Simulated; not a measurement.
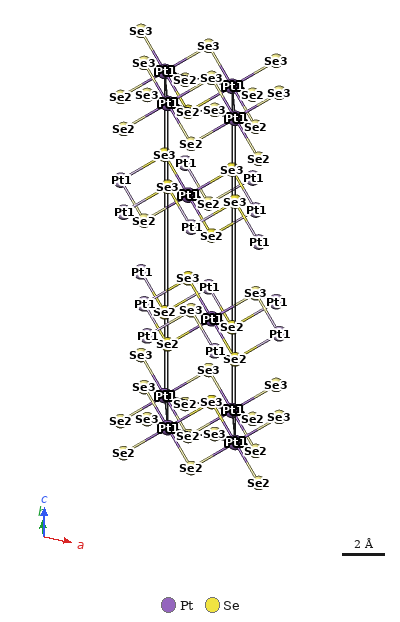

Fig. 1: The structure as given in the input (ball-and-stick view of the cell 3 times as large as that of the calculation, set on its symmetry axes, seen at an oblique angle; neighbours outside the cell are drawn fainter; atoms are numbered from 1 in the order of the input). An atom can appear more than once, as a periodic image.

**Mending a single-point calculation on PtSe₂**

System: PtSe₂ (3 atoms in the cell).
Method of the first run: DFT, r2SCAN, plane waves, PAW, no spin polarisation.

The structure was built on a prototype by a generator. The run did not end well. The geometry comes from this level: r2scan-rvv10. Text and figures count atoms from 1; the logs count them from 0 in places.

## Input file, the first run
```yaml
crystal:
  lattice:
    - [1.8457016919, 1.0656163687, 5.7607123393]
    - [-1.8457016919, 1.0656163687, 5.7607123393]
    - [0.0, -2.1312327373, 5.7607123393]
  atoms:
    - { symbol: Pt, position: [0.0, 0.0, 0.0] }
    - { symbol: Se, position: [0.2567812155, 0.2567812155, 0.2567812155] }
    - { symbol: Se, position: [0.7432187845, 0.7432187845, 0.7432187845] }
kpoints:
  mp_grid: { grid: [6, 6, 6] }
hamiltonian:
  xc: r2scan
scf:
  occupations: { method: fixed }
  n_extra_bands: 4
  max_iter: 5
output:
  forces: true
  stress: true
  eigenvalues: true
```

Launched with:
```bash
dft run input.yaml --threads 4 --pin off --max-ram 3686MiB --backend cpu --events-out ev --progress --plain --runs-dir out
```

Hardware: 4 threads of Arm Neoverse N1, 112 GiB of memory available, shared host.

## Output, shortened to warnings, some set-up lines, iterations and results (the first run)
```
Error: did not converge after 5 iterations: dr2 = 1.57e-5 (threshold 1.00e-7), under the density mixer `msr1`, which `scf.mixing.algorithm: auto` chose by the deck's other keys (type `scf.mixing.algorithm: msr1` to keep it); at k-index 14, counted from 0 in this SCF's own list of k-points, the highest band that the last eigensolve's fill by count filled, 10.532637 eV, and the lowest that it left …
Basis set: ecut = 500 eV, 1743 PW (Γ), FFT grids on a1−a3, a2−a3, a3, exchange–correlation on 108×108×180 points (64 copies of the dense FFT grid, shifted against one another)
Symmetry: 12 space group operations
k-points: 32 of 216
Initial density: superposition of atomic densities (neutral atoms: chi_scale 0, normalization atom), corrected by the library's trained network
[...]
SCF iter   1: F=—  HF=-23494.358885 eV  |F-HF|=—  |Δ(HF+E_count)|=         —  Δρ=6.19e-3  dr2=1.19e-2  dr2_τ=6.08e-2  ethr=1.77e-3  ⟨swp⟩=4.2  Hψ=3075  notcnv=0  defer=62
SCF iter   2: F=—  HF=-23494.394284 eV  |F-HF|=—  |Δ(HF+E_count)|=   3.54e-2  Δρ=3.97e-3  dr2=4.73e-3  dr2_τ=4.24e-4  ethr=2.37e-5  ⟨swp⟩=2.2  Hψ=1977  notcnv=0  defer=64
SCF iter   3: F=—  HF=-23494.395333 eV  |F-HF|=—  |Δ(HF+E_count)|=   1.05e-3  Δρ=1.22e-3  dr2=8.04e-4  dr2_τ=1.08e-4  ethr=9.47e-6  ⟨swp⟩=3.4  Hψ=5385  notcnv=0
SCF iter   4: F=—  HF=-23494.395467 eV  |F-HF|=—  |Δ(HF+E_count)|=   1.34e-4  Δρ=3.19e-4  dr2=9.77e-5  dr2_τ=1.71e-5  ethr=1.61e-6  ⟨swp⟩=2.9  Hψ=4492  notcnv=0
SCF iter   5: F=—  HF=-23494.395470 eV  |F-HF|=—  |Δ(HF+E_count)|=   2.63e-6  Δρ=1.84e-4  dr2=1.57e-5  dr2_τ=1.16e-6  ethr=1.95e-7  ⟨swp⟩=3.0  Hψ=3351  notcnv=0
[...]
```

> Diagnose this run and give a change of the input that cures it.

Some settings of this run were drawn to be unusual or wrong. The run did not converge: “did not converge after 5 iterations: dr2 = 1.57e-5 (threshold 1.00e-7), under the density mixer `msr1`, which `scf.mixing.algorithm: auto` chose by the deck's other keys (type `scf.mixing.algorithm: msr1` to keep it) …” Its last values aren't those of a finished run. Likely cause: The residual was still falling when the limit of 5 iterations cut the run off.

A run of the same system that converges differs from this input as follows (lines with − go, lines with + come):
```diff
-  max_iter: 5
```

## Output, shortened to warnings, some set-up lines, iterations and results (the second run)
```
Basis set: ecut = 500 eV, 1743 PW (Γ), FFT grids on a1−a3, a2−a3, a3, exchange–correlation on 108×108×180 points (64 copies of the dense FFT grid, shifted against one another)
Symmetry: 12 space group operations
k-points: 32 of 216
Initial density: superposition of atomic densities (neutral atoms: chi_scale 0, normalization atom), corrected by the library's trained network
[...]
SCF iter   1: F=—  HF=-23494.358885 eV  |F-HF|=—  |Δ(HF+E_count)|=         —  Δρ=6.19e-3  dr2=1.19e-2  dr2_τ=6.08e-2  ethr=1.77e-3  ⟨swp⟩=4.2  Hψ=3075  notcnv=0  defer=62
SCF iter   2: F=—  HF=-23494.394284 eV  |F-HF|=—  |Δ(HF+E_count)|=   3.54e-2  Δρ=3.97e-3  dr2=4.73e-3  dr2_τ=4.24e-4  ethr=2.37e-5  ⟨swp⟩=2.2  Hψ=1977  notcnv=0  defer=64
SCF iter   3: F=—  HF=-23494.395332 eV  |F-HF|=—  |Δ(HF+E_count)|=   1.05e-3  Δρ=1.21e-3  dr2=7.97e-4  dr2_τ=1.08e-4  ethr=9.47e-6  ⟨swp⟩=2.1  Hψ=1101  notcnv=0  defer=64
SCF iter   4: F=—  HF=-23494.395468 eV  |F-HF|=—  |Δ(HF+E_count)|=   1.37e-4  Δρ=3.22e-4  dr2=9.93e-5  dr2_τ=1.69e-5  ethr=1.59e-6  ⟨swp⟩=2.0  Hψ=1336  notcnv=0  defer=64
SCF iter   5: F=—  HF=-23494.395470 eV  |F-HF|=—  |Δ(HF+E_count)|=   1.38e-6  Δρ=1.84e-4  dr2=1.57e-5  dr2_τ=1.16e-6  ethr=1.99e-7  ⟨swp⟩=2.0  Hψ=1594  notcnv=0  defer=32
SCF iter   6: F=—  HF=-23494.395473 eV  |F-HF|=—  |Δ(HF+E_count)|=   3.38e-6  Δρ=3.27e-5  dr2=9.21e-7  dr2_τ=5.12e-8  ethr=3.15e-8  ⟨swp⟩=3.0  Hψ=1610  notcnv=0  defer=53
SCF iter   7: F=-23494.395474 eV  HF=-23494.395474 eV  |F-HF|=1.69e-8  |Δ(HF+E_count)|=   5.46e-7  Δρ=7.69e-6  dr2=5.68e-8  dr2_τ=1.82e-9  ethr=2.00e-10  ⟨swp⟩=5.9  Hψ=4575  …
SCF 1 converged in 7 iterations: F = -23494.395474 eV  dr2 = 5.68e-8
SCF converged after 7 iterations
Free energy (F): -23494.395474 eV
Harris-Foulkes:  -23494.395474 eV  (|F-HF|=1.69e-8)
Internal energy: -23494.395474 eV  (E = F + TS)
E sigma→0 (E₀):  -23494.395474 eV
Fermi energy:    10.675938 eV
--- Per-component energies (eV) ---
  E_band       = -1097.089272
  E_kinetic    = 874.281592
  E_local      = -7749.815660  (includes V_loc(G=0)·N_el)
  E_nonlocal   = -988.124729
  E_hartree    = 3584.991328
  E_xc         = -446.707355
  E_vxc        = -549.318649  (∫ρ·V_xc dr)
  E_paw        = -13330.927450  (= ΣΔE_a)
  E_vpaw       = 113.808979  (= ΣTr[D̂ρ^β])
  E_aug_tail   = -0.000271  (compensation charges beyond the density's cutoff)
  E_vtau       = 32.103283  (kinetic-family band-sum trace: ∫τ·v_τ [+ j·A + Jᵃ·Aᵃ] dr)
  E_ewald      = -5434.331894
  E_core_change = -3.761035  (= ΣΔE_core)
  E_smearing   = -0.000000  (= −TS)
  E_closure    = -0.000000  (closes the sum)
  Σ components = -23494.395474   (vs F -23494.395474, Δ=0.00e0)
--- Forces (eV/Å), atoms counted from 1 ---
  atom   1  Pt     0.00000000    -0.00000000     0.00000000
  atom   2  Se     0.00000000     0.00000000     0.02444214
  atom   3  Se     0.00000000    -0.00000000    -0.02444214
  max |Σ_I F_I| component: 5.78e-19 eV/Å
--- Stress (GPa, compression-positive) ---
        1.313429       0.000000       0.000000
        0.000000       1.313429      -0.000000
        0.000000      -0.000000       1.158908
  P = ⅓ Tr σ = 1.2619 GPa (12.619 kbar)
```

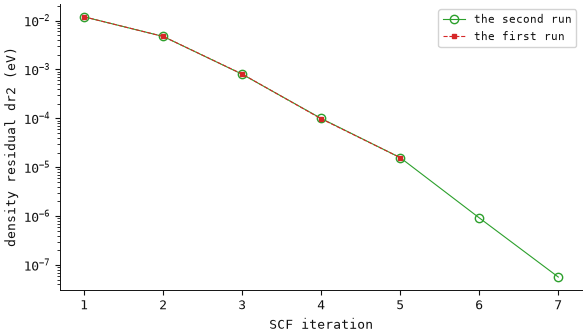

Fig. 2: Convergence of the two runs: density residual dr2 against the SCF iteration. The second run takes 7 iterations in all, and the first run stops after 5.

## The two runs side by side

```csv
quantity,the first run,the second run
outcome,not converged,converged
free energy per atom (eV),–,−7831.4652
gap on the mesh (eV),–,0.84
pressure (GPa),–,1.26
volume per atom (Å³),–,22.66
largest force (eV/Å),–,0.024
SCF iterations,–,7
irreducible k-points,–,32
plane waves at Γ,–,1743
wall time (shared host),3.5 s,4.6 s
```

Notes on the second run: Spin–orbit coupling is left out, which matters for Pt.
